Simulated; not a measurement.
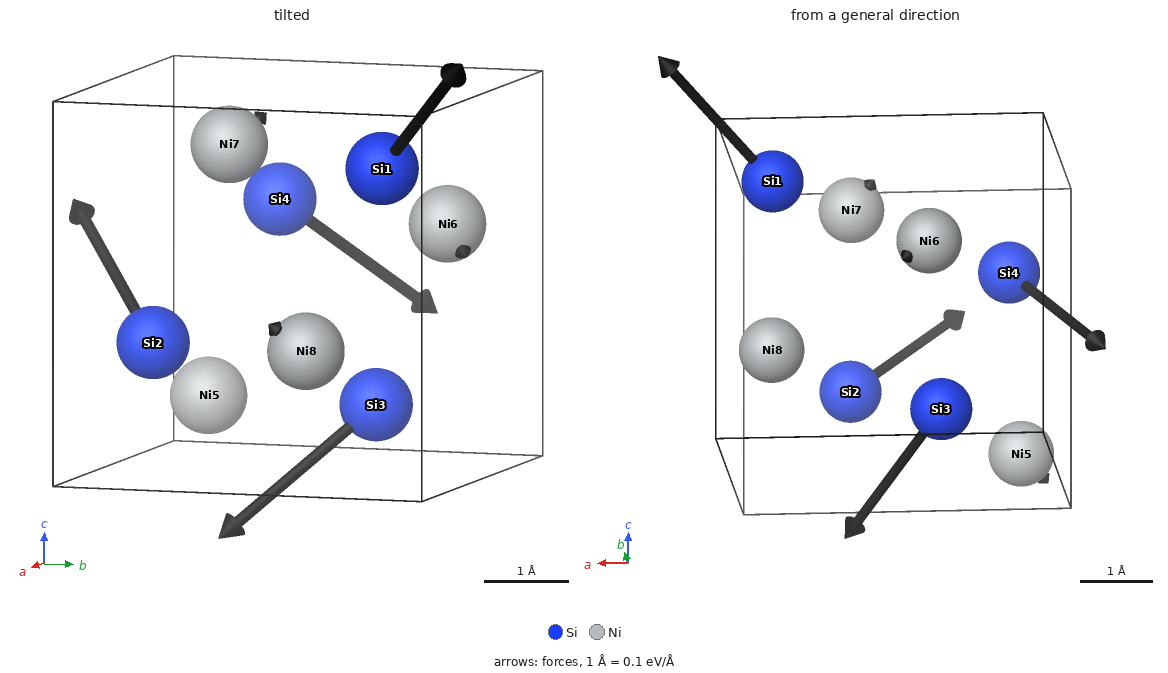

The figure gives a spheres-only picture of the atoms, viewed slightly off an axis and from a general direction. The simulation cell is drawn as a box. The arrows are the computed forces on the atoms.

System: SiNi. Results below were computed with DFT, PAW plane waves, LDA; the settings were a cutoff energy of 420 eV, a 7×7×7 sampling of the Brillouin zone, Fermi-Dirac smearing of 0.1 eV, no spin polarisation (a spin-restricted run, not always the ground state).

### Judging by the arrows, is the geometry relaxed?

No. The atoms still feel forces of up to about 0.22 eV/Å, far above a usual threshold of 0.01 to 0.03 eV/Å.

### On which atom is the force largest?

All Si atoms, about 0.22 eV/Å.

The geometry is that of a generated cell, made by putting these elements into a known structure type (the compound may or may not exist in this form), without relaxation. An electronic-structure calculation with the program was run on it.

The run behind this (8 atoms in its input) took 77 s on one thread (processor not recorded). The program was a development build.
